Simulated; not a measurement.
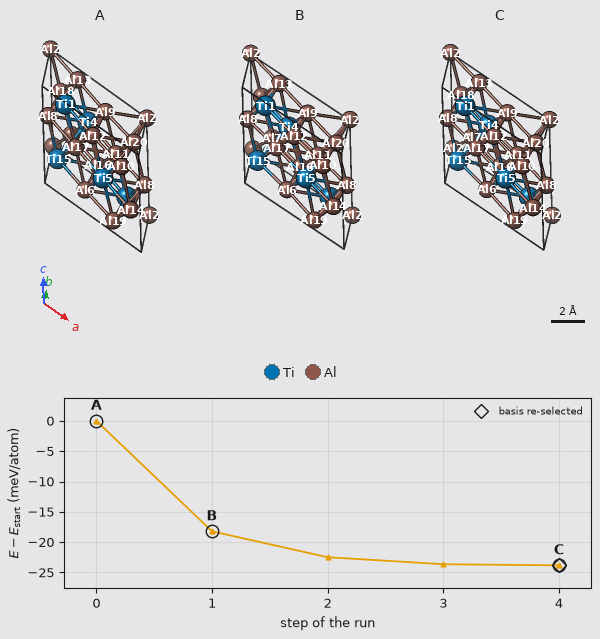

Frames of a relaxation of a crystal of TiAl₃ (a generated structure, set up in P1) (coarse preliminary run), marked on the history of the run. The picture is a ball-and-stick view of the cell of the calculation, seen from a free direction.

Case: Al and Ti exchanged on 1 pairs of sites drawn at random in a supercell of the crystal.

Level of theory: DFT PBE, scalar-relativistic, plane waves, PAW.

Input
```yaml
crystal:
  lattice:
    - [-5.768020288, -1.9226734293, -4.3114047966]
    - [1.9226734293, -5.768020288, 4.3114047966]
    - [-1.9226734293, 5.768020288, 4.3114047966]
  atoms:
    - { symbol: Ti, position: [0.2019676157, 0.4013576585, 0.800560172] }
    - { symbol: Al, position: [0.0026174091, 0.9932204632, 0.0018315352] }
    - { symbol: Ti, position: [0.803635744, 0.5984748221, 0.2025264526] }
    - { symbol: Ti, position: [0.3954039465, 0.8003551864, 0.6049736357] }
    - { symbol: Ti, position: [0.5978844366, 0.1971641758, 0.4008521855] }
    - { symbol: Al, position: [0.3955693429, 0.3017770514, 0.0950482847] }
    - { symbol: Al, position: [0.206511205, 0.9022741131, 0.2999349817] }
    - { symbol: Al, position: [0.0045044286, 0.5008589141, 0.5061341661] }
    - { symbol: Al, position: [0.5944249953, 0.6911531026, 0.8949567978] }
    - { symbol: Al, position: [0.8039908692, 0.1041798697, 0.7047947235] }
    - { symbol: Al, position: [0.6968389822, 0.64907321, 0.5493760839] }
    - { symbol: Al, position: [0.4986069428, 0.2470921626, 0.7498262727] }
    - { symbol: Al, position: [0.2949586242, 0.8496034913, 0.9480270046] }
    - { symbol: Al, position: [0.8969643217, 0.0468798848, 0.3446568727] }
    - { symbol: Ti, position: [0.0996657087, 0.4478680416, 0.148434551] }
    - { symbol: Al, position: [0.4972089265, 0.7499149898, 0.2475706309] }
    - { symbol: Al, position: [0.3039626976, 0.3512205766, 0.4504883278] }
    - { symbol: Al, position: [0.1029935921, 0.9581482588, 0.6497883197] }
    - { symbol: Al, position: [0.6993325248, 0.1535878377, 0.0518700948] }
    - { symbol: Al, position: [0.9015006782, 0.5556212276, 0.8523684645] }
  symmetry: { detect: false }
basis:
  ecutwfc: 420
kpoints:
  mp_grid: { grid: [2, 2, 2], shift: [0.5, 0.5, 0.5] }
hamiltonian:
  xc: pbe
scf:
  occupations: { method: gaussian, width: 0.1 }
  lower_state_search: "off"
output:
  forces: true
  stress: true
  eigenvalues: true
relax:
  adjacent_minimum: "off"
  f_tol: 0.04
  max_steps: 50
  cell: { stress_tol: 0.3 }
```

Command:
```bash
dft run input.yaml --threads 4 --pin off --max-ram 9216MiB --backend cpu --events-out ev --progress --plain --runs-dir out
```

**What happens along the run?**

Over 3 accepted moves (4 points after the start) the energy falls by 23.8 meV per atom. Largest force component: 0.62 eV/Å at the start, 0.032 eV/Å at the end. Pressure: 1.97 GPa at the start and −0.01 GPa at the end. The SCF was repeated once at an unchanged geometry on a basis and grid sized afresh for the cell, which shifted the energy by 0.2 meV per atom at most. The atom that moves furthest relative to the cell is Al14 (0.090 Å roughly along [0 −1 3]). Largest moves by element: Al 0.090 Å, Ti 0.084 Å. The drawn cell changes as follows: a 7.454 → 7.493 Å (+0.5 %), b 7.454 → 7.470 Å (+0.2 %), c 7.454 → 7.511 Å (+0.8 %), α 109.3° → 112.2°, β 109.5° → 108.2°, γ 109.5° → 107.8°; the volume changes by +1.6 %. Among the contacts that change: Al14–Al19 2.710 → 2.875 Å, Ti5–Al7 2.656 → 2.818 Å, Al13–Al20 2.679 → 2.829 Å, Ti1–Al6 2.669 → 2.815 Å. The space group stays P1 (No. 1). From step 0 to 1: Ti4 moves most (0.13 Å), volume +0.9 %, energy −18.2 meV per atom. From step 1 to 4: Ti4 moves most (0.07 Å), volume +0.8 %, energy −5.6 meV per atom.

Limits of the set-up: the k-point mesh is coarse for a cell with partly filled bands.

Run time: the PBE cell relaxation behind this (20 atoms in its input) took 16 s of wall time on 4 threads of Arm Neoverse V2, with a peak memory of 0.76 GiB. The host was shared, and the program was a development build.
